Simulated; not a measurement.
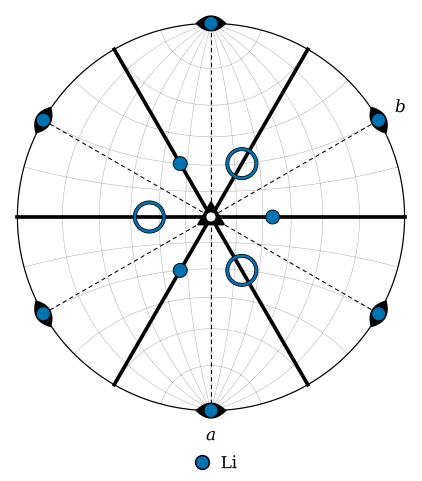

For Li, coordinates from a relaxation with DFT, RPBE, plane waves (420 eV) with PAW, scalar-relativistic; the starting structure was generated, so it need not be a known form of this composition: directions from one lithium atom at (0, 0, 0) to its bonded neighbours, in stereographic projection down c (filled: above the plane of the page or in it, open: below). Symmetry computed with spglib at a tolerance of 0.002 Å; standard conventional cell.

Neighbours are counted up to 3.12 Å for Li. The symmetry elements of the site are drawn in: heavy lines are mirror planes (a heavy rim: a mirror in the plane of the page); lens, triangle, square and hexagon are 2-, 3-, 4- and 6-fold axes, a lens in an open square is −4, a triangle in an open hexagon −6; thin dashed diameters join the ends of axes that lie in the page; a small open circle marks inversion.

```yaml
crystal:
  lattice:
    - [3.10183, 0.00000, 0.00000]
    - [-1.55092, 2.68627, 0.00000]
    - [0.00000, 0.00000, 10.10954]
  atoms:
    - { symbol: Li, position: [0.00000, 0.00000, 0.00000] }
    - { symbol: Li, position: [0.00000, 0.00000, 0.50000] }
    - { symbol: Li, position: [0.33333, 0.66667, 0.25000] }
    - { symbol: Li, position: [0.66667, 0.33333, 0.75000] }
```

Question: How many neighbours are there, and at what angles?

Answer: 12: 12 Li at 3.10 Å. Angles between bonds: 60° (24×), 90° (12×), 120° (24×), 180° (6×).

Question: What is the site's symmetry in the crystal?

Answer: Point group -3m (D3d), order 12: one threefold axis, three twofold axes, three mirror planes, an inversion centre. In P6₃/mmc (No. 194) this is Wyckoff position 2a.

The RPBE relaxation behind this (4 atoms in its input) took 2.6 s on 2 threads of Arm Neoverse V2. The host was shared with other jobs. The program was a development build.
